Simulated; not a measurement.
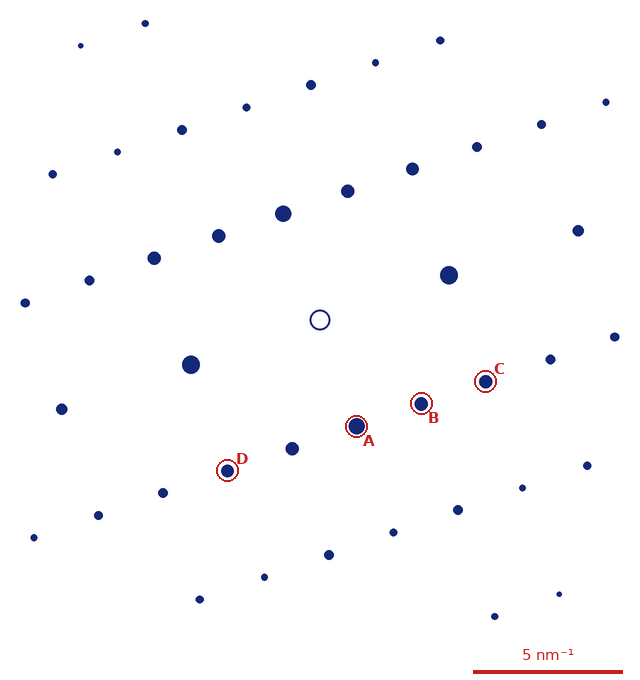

Simulated selected-area electron diffraction pattern (200 kV, kinematic approximation, thin crystal, B = 1 Å² for all atoms). The zone axis points towards the electron source and the pattern is seen from the source side.

The sample is SrO, space group P4/nmm (No. 129), a = 4.36 Å, c = 3.33 Å. Structure: the end point of a relaxation at fixed volume with DFT PBEsol, scalar-relativistic, plane waves, PAW; the starting structure was generated, so it need not be a known form of this composition.

Spot A is indexed -1 0 1 and spot B -1 -1 1.

> What are the indices of the remaining marked spots?

C = −A + 2B = -1 -2 1 (d = 1.681 Å). D = 3A − 2B = -1 2 1 (d = 1.681 Å).

> Give [uvw].

The cross product of A and B is parallel to [101]; every spot obeys hu + kv + lw = 0.

> What are the spacings of A and B and the angle between them?

d(A) = 2.645 Å, d(B) = 2.261 Å, and the angle is 31.3°.

The PBEsol fixed-volume relaxation behind this (4 atoms in its input) took 15 s of wall time on 4 threads (processor not recorded). The program was a development build.
